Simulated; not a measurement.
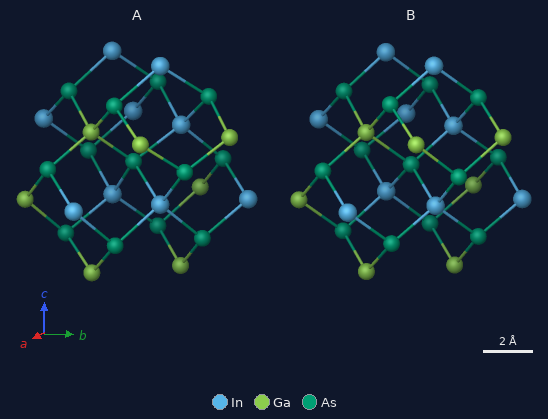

Two geometries of solid In₁₆Ga₁₆As₃₂ (a generated structure, set up in P1), drawn at one scale. One is the start of a relaxation, the other its converged end. A ball-and-stick model of the atoms within 5.8 Å of the atom that moves most (axes of the cell of the calculation), seen slightly off an axis.

These are results of DFT, PBEsol, PAW, plane waves, not measurements. Settings: plane-wave cutoff 420 eV; k-point mesh 1 × 1 × 1; mesh shifted by (0.25, 0.25, 0.25); no spin polarisation; cell relaxed at fixed shape; force threshold 0.03 eV/Å; at most 80 steps.

Question: Which geometry has the lower energy?

Answer: Structure A is the relaxed one. The atom that moves furthest relative to the cell is an As atom (0.21 Å along [2 −3 3]). Largest moves by element: As 0.21 Å, In 0.13 Å, Ga 0.10 Å. The drawn cell changes as follows: a = b = c 11.747 → 11.744 Å (0.0 %); the volume changes by −0.1 %. Near-neighbour distances that change, for instance: As–In 2.490 → 2.638 Å, As–Ga 2.592 → 2.458 Å, As–In 2.493 → 2.618 Å, As–In 2.549 → 2.659 Å. Bond angles that change, for instance: As–In–As 111.8° → 104.0°, In–As–In 111.8° → 104.0°, In–As–Ga 107.6° → 113.7°. The space group stays P1 (No. 1). Over 4 geometry steps the energy falls by 3.116 eV per cell of the calculation. Largest force component: 1.8 eV/Å at the start, 0.017 eV/Å at the end. The pressure goes from 0.88 to −0.01 GPa.

The run behind this (64 atoms in its input) took 5.6 s (wall time) on one NVIDIA GB200 GPU, with 8 threads of Arm Neoverse V2. Launch command: `dft run in.yaml --threads 8 --pin off --max-ram 118750MiB --runs-dir r --events-out ev --progress --plain --backend cuda --devices 0, --max-vram 170GiB`. The host was shared with other jobs. The program was a development build.
